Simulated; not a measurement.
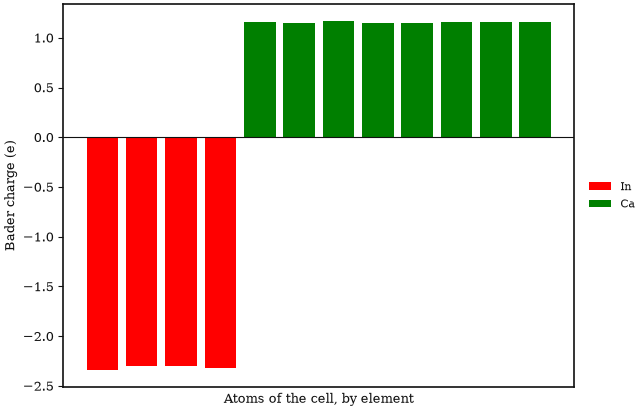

Bader charges of the atoms (positive: electrons lost).

Calculation on Ca₂In, space group P1, 12 atoms in the cell.

Computed with an electronic-structure code: DFT with PBE, PAW plane waves, no spin polarisation, 3×4×2 k mesh, 420 eV cutoff.

**What are the charges by element?**

The Bader charges are Ca +1.16 e and In −2.31 e. Electrons move from Ca to In, 9.3 e a cell.

The atoms aren't at rest in this cell (largest force 0.4 eV/Å), so the relaxed material can differ.

The run behind this (12 atoms in its input) needed 44 s of wall time on 2 threads (processor not recorded). The program was a development build.
